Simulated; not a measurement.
GaP

The calculation's input:

```
crystal:
  lattice:
    - [2.35, -2.475, 0.0]
    - [2.35, 2.475, 0.0]
    - [0.0, 0.0, 4.7]
  atoms:
    - { symbol: Ga, position: [0.35, 0.65, 0.25] }
    - { symbol: Ga, position: [0.65, 0.35, 0.75] }
    - { symbol: P, position: [0.84, 0.16, 0.25] }
    - { symbol: P, position: [0.16, 0.84, 0.75] }
scf:
  occupations: { method: gaussian, width: 0.1 }
output:
  forces: true
  stress: true
  eigenvalues: true
  write_density: true
  write_potential: true
  elf: true
  volumetric_format: npy
hamiltonian:
  xc: pbe
basis:
  ecutwfc: 500
kpoints:
  mp_grid: { grid: [14, 14, 12] }
relax:
  f_tol: 0.005
  max_steps: 60
  cell: { stress_tol: 0.05, p_target: 24 }
```

Command:

```sh
dft run input.yaml --threads 4 --pin off --max-ram 10240MiB --backend cpu --events-out ev --progress --plain --runs-dir out
```

Below, planes, directions and counts refer to the conventional cell (a = 4.82 Å, b = 4.99 Å, c = 4.68 Å, α = 90.00°, β = 90.00°, γ = 90.00°).

The fields are those of the relaxed geometry.

Space group Cmcm; a generated structure, not necessarily the stable one; computed pressure about 24 GPa in this cell.

Computed with DFT PBE, scalar-relativistic, plane waves, PAW.

The density is the valence pseudo-density of a PAW calculation; it isn't the true density close to the nuclei.

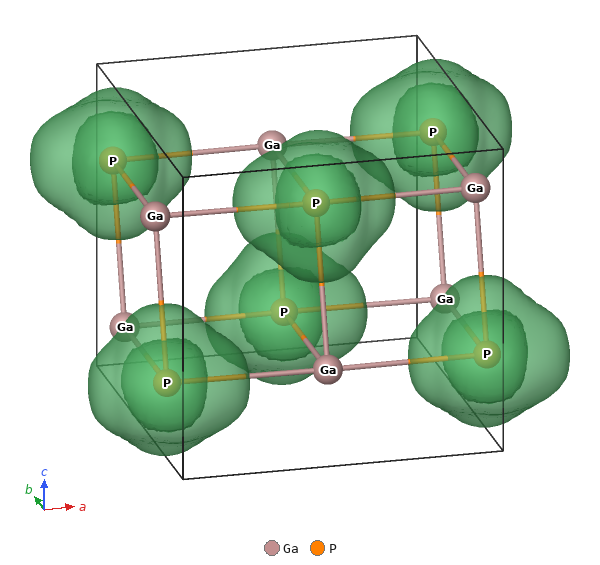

Figure 1. Isosurface of the electron localisation function at 0.7 (green), seen at an oblique angle. Core shells and regions of very low density are left out. Sticks mark near contacts.

> Where are the electrons localised?

The ELF exceeds this value in four regions wrapped around P (the valence shell of each), counted in one cell of 8 atoms. Regions shared between cells count once.


Ga–P (2.41 Å): the ELF peaks at about 0.90 in the valence shell of P, 0.8 Å from its nucleus, and is about 0.65 at the midpoint. Ga–P (2.45 Å): the ELF peaks at about 0.80 in the valence shell of P, 0.9 Å from its nucleus, and is about 0.60 at the midpoint.

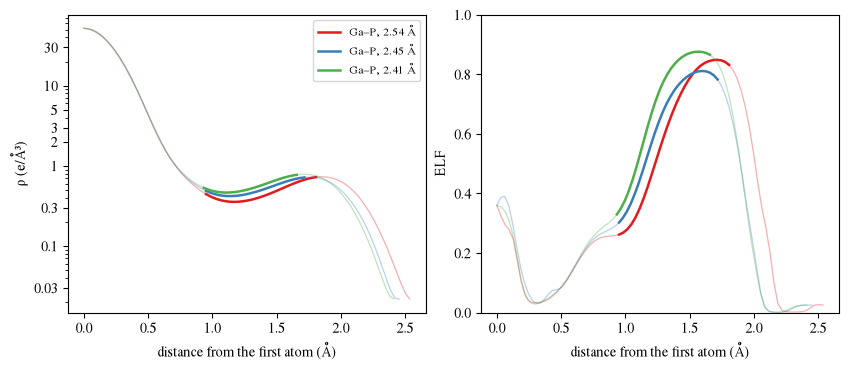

Figure 2. Valence electron density and ELF along straight lines between neighbouring atoms. Thin, pale parts lie inside the atomic spheres.

> What can be read from the curves?

Ga–P (2.54 Å): the density is about 0.37 e/Å³ at the midpoint; the ELF peaks at about 0.85 in the valence shell of P, 0.8 Å from its nucleus, and is about 0.55 at the midpoint.
Ga–P (2.45 Å): ρ at the midpoint is about 0.43 e/Å³; the ELF peaks at about 0.80 in the valence shell of P, 0.9 Å from its nucleus, and is about 0.60 at the midpoint.
Ga–P (2.41 Å): the density is about 0.48 e/Å³ at the midpoint; the ELF peaks at about 0.90 in the valence shell of P, 0.8 Å from its nucleus, and is about 0.65 at the midpoint.

> Does the calculation make it a metal, or give it a gap?

It has no gap at the Fermi level at this level of theory.

The PBE cell relaxation behind this (4 atoms in its input) needed 63 s of wall time on 4 threads of Intel Xeon Platinum 8488C (Sapphire Rapids), with a peak memory of 0.84 GiB. The host was shared with other jobs. The program was a development build.
